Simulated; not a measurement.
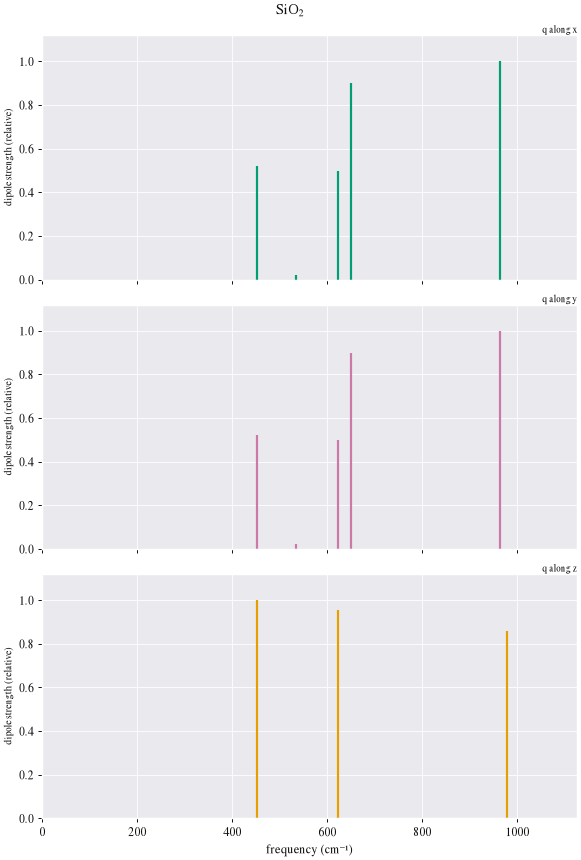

The figure shows the polar optical modes, transverse and longitudinal, for each direction of approach to the zone centre for SiO₂, space group I4_1/amd (No. 141) (cell built by us, not taken from a database). Each panel is scaled to its strongest line.

The given structure:
```
Si O
1.0
    -1.76357    1.76357    4.25940
     1.76357   -1.76357    4.25940
     1.76357    1.76357   -4.25940
Si O
2 4
Direct
  0.00000 0.00000 0.00000
  0.75000 0.25000 0.50000
  0.79216 0.79216 0.00000
  0.95784 0.45784 0.50000
  0.54216 0.04216 0.50000
  0.20784 0.20784 0.00000
```

Method: optical phonons of an insulator on the approach to the zone centre along x, y and z with the field of polar modes, imaginary frequencies are negative; plane waves with PAW datasets. Level: PBE, no spin polarisation.

```json
{"setting": "wave cutoff", "value": "420 eV"}
{"setting": "k mesh", "value": "10×10×10"}
{"setting": "occupations", "value": "fixed"}
{"setting": "pressure", "value": "0 GPa"}
```

Where do the polar lines stronger than 2 % of the strongest lie for each direction?

Along x the polar lines lie at 452.1, 533.9, 622.9, 649.4, 964.0 cm⁻¹; along y the polar lines lie at 452.1, 533.9, 622.9, 649.4, 964.0 cm⁻¹; along z the polar lines lie at 452.1, 622.9, 979.6 cm⁻¹.

The computed values:

```json
{"at": "x", "frequency (cm⁻¹)": "332.1", "degeneracy": "2", "dipole strength ((D/Å)²/amu)": "0"}
{"at": "x", "frequency (cm⁻¹)": "365.1", "degeneracy": "2", "dipole strength ((D/Å)²/amu)": "0"}
{"at": "x", "frequency (cm⁻¹)": "452.1", "degeneracy": "1", "dipole strength ((D/Å)²/amu)": "25.7"}
{"at": "x", "frequency (cm⁻¹)": "533.9", "degeneracy": "1", "dipole strength ((D/Å)²/amu)": "1.04"}
{"at": "x", "frequency (cm⁻¹)": "622.9", "degeneracy": "1", "dipole strength ((D/Å)²/amu)": "24.5"}
{"at": "x", "frequency (cm⁻¹)": "638.9", "degeneracy": "1", "dipole strength ((D/Å)²/amu)": "0"}
{"at": "x", "frequency (cm⁻¹)": "645.6", "degeneracy": "1", "dipole strength ((D/Å)²/amu)": "0"}
{"at": "x", "frequency (cm⁻¹)": "649.4", "degeneracy": "1", "dipole strength ((D/Å)²/amu)": "44.2"}
{"at": "x", "frequency (cm⁻¹)": "649.8", "degeneracy": "1", "dipole strength ((D/Å)²/amu)": "0"}
{"at": "x", "frequency (cm⁻¹)": "758.8", "degeneracy": "1", "dipole strength ((D/Å)²/amu)": "0"}
{"at": "x", "frequency (cm⁻¹)": "894.5", "degeneracy": "2", "dipole strength ((D/Å)²/amu)": "0"}
{"at": "x", "frequency (cm⁻¹)": "964.0", "degeneracy": "1", "dipole strength ((D/Å)²/amu)": "49.2"}
{"at": "y", "frequency (cm⁻¹)": "332.1", "degeneracy": "2", "dipole strength ((D/Å)²/amu)": "0"}
{"at": "y", "frequency (cm⁻¹)": "365.1", "degeneracy": "2", "dipole strength ((D/Å)²/amu)": "0"}
{"at": "y", "frequency (cm⁻¹)": "452.1", "degeneracy": "1", "dipole strength ((D/Å)²/amu)": "25.7"}
{"at": "y", "frequency (cm⁻¹)": "533.9", "degeneracy": "1", "dipole strength ((D/Å)²/amu)": "1.04"}
{"at": "y", "frequency (cm⁻¹)": "622.9", "degeneracy": "1", "dipole strength ((D/Å)²/amu)": "24.5"}
{"at": "y", "frequency (cm⁻¹)": "638.9", "degeneracy": "1", "dipole strength ((D/Å)²/amu)": "0"}
{"at": "y", "frequency (cm⁻¹)": "645.6", "degeneracy": "1", "dipole strength ((D/Å)²/amu)": "0"}
{"at": "y", "frequency (cm⁻¹)": "649.4", "degeneracy": "1", "dipole strength ((D/Å)²/amu)": "44.2"}
{"at": "y", "frequency (cm⁻¹)": "649.8", "degeneracy": "1", "dipole strength ((D/Å)²/amu)": "0"}
{"at": "y", "frequency (cm⁻¹)": "758.8", "degeneracy": "1", "dipole strength ((D/Å)²/amu)": "0"}
{"at": "y", "frequency (cm⁻¹)": "894.5", "degeneracy": "2", "dipole strength ((D/Å)²/amu)": "0"}
{"at": "y", "frequency (cm⁻¹)": "964.0", "degeneracy": "1", "dipole strength ((D/Å)²/amu)": "49.2"}
{"at": "z", "frequency (cm⁻¹)": "332.1", "degeneracy": "2", "dipole strength ((D/Å)²/amu)": "0"}
{"at": "z", "frequency (cm⁻¹)": "365.1", "degeneracy": "2", "dipole strength ((D/Å)²/amu)": "0"}
{"at": "z", "frequency (cm⁻¹)": "452.1", "degeneracy": "2", "dipole strength ((D/Å)²/amu)": "51.5"}
{"at": "z", "frequency (cm⁻¹)": "622.9", "degeneracy": "2", "dipole strength ((D/Å)²/amu)": "49"}
{"at": "z", "frequency (cm⁻¹)": "638.9", "degeneracy": "1", "dipole strength ((D/Å)²/amu)": "0"}
{"at": "z", "frequency (cm⁻¹)": "645.6", "degeneracy": "1", "dipole strength ((D/Å)²/amu)": "0"}
{"at": "z", "frequency (cm⁻¹)": "649.8", "degeneracy": "1", "dipole strength ((D/Å)²/amu)": "0"}
{"at": "z", "frequency (cm⁻¹)": "758.8", "degeneracy": "1", "dipole strength ((D/Å)²/amu)": "0"}
{"at": "z", "frequency (cm⁻¹)": "894.5", "degeneracy": "2", "dipole strength ((D/Å)²/amu)": "0"}
{"at": "z", "frequency (cm⁻¹)": "979.6", "degeneracy": "1", "dipole strength ((D/Å)²/amu)": "44.2"}
```

The PBE phonon run behind this took 15 min (wall time) on one thread of Intel Xeon Platinum 8259CL (Skylake/Cascade Lake), with a peak memory of 2 GiB. Command: `dft run input.yaml --threads 1 --pin off --max-ram 2560MiB --backend cpu --events-out ev --progress --plain --runs-dir out`. The host was shared, so the time is rough. The program was a development build.
